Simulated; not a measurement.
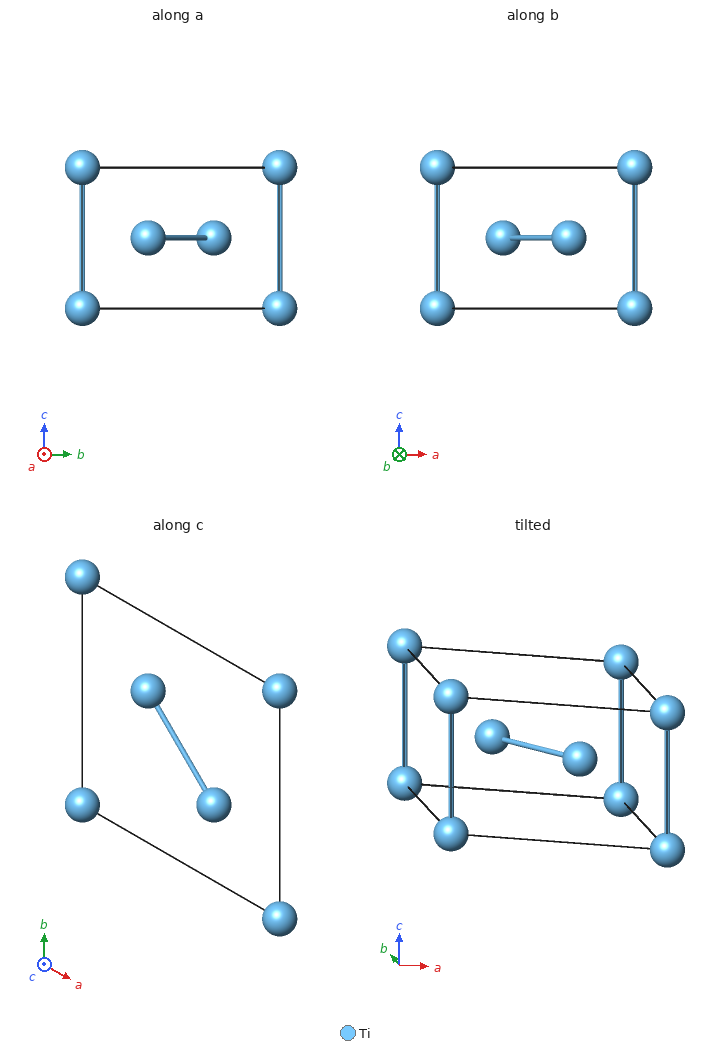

This ball-and-stick model is shown along the a axis, along the b axis, along the c axis and slightly off an axis. The lines enclose the conventional unit cell; boundary atoms appear with their images.

Lattice parameters: a = 4.5795 Å, b = 4.5795 Å, c = 2.8317 Å, α = 90.000°, β = 90.000°, γ = 120.000°.

Convert the drawing into a CIF with its space group and independent sites.

Answer.
```cif
data_structure
_symmetry_space_group_name_H-M 'P 6/m m m'
_symmetry_Int_Tables_number 191
_cell_length_a 4.5795
_cell_length_b 4.5795
_cell_length_c 2.8317
_cell_angle_alpha 90.000
_cell_angle_beta 90.000
_cell_angle_gamma 120.000
_cell_volume 51.43
loop_
_atom_site_label
_atom_site_type_symbol
_atom_site_symmetry_multiplicity
_atom_site_Wyckoff_symbol
_atom_site_fract_x
_atom_site_fract_y
_atom_site_fract_z
_atom_site_occupancy
Ti1 Ti 1 a 0.0000 0.0000 0.0000 1
Ti2 Ti 2 d 0.3333 0.6667 0.5000 1
```

The initial geometry was a structure based on an entry of the Crystallography Open Database. Earlier steps of the study may have refined or changed the cell and positions. A calculation with the program used it as input.

Run time: the PBE single point behind this (6 atoms in its input) took 13 s on one thread of Arm Neoverse V2, with a peak memory of 0.46 GiB. The command was `dft run input.yaml --threads 1 --pin off --max-ram 2560MiB --backend cpu --events-out ev --progress --plain --runs-dir out`. The host was shared, so the time is rough. The program was a development build.
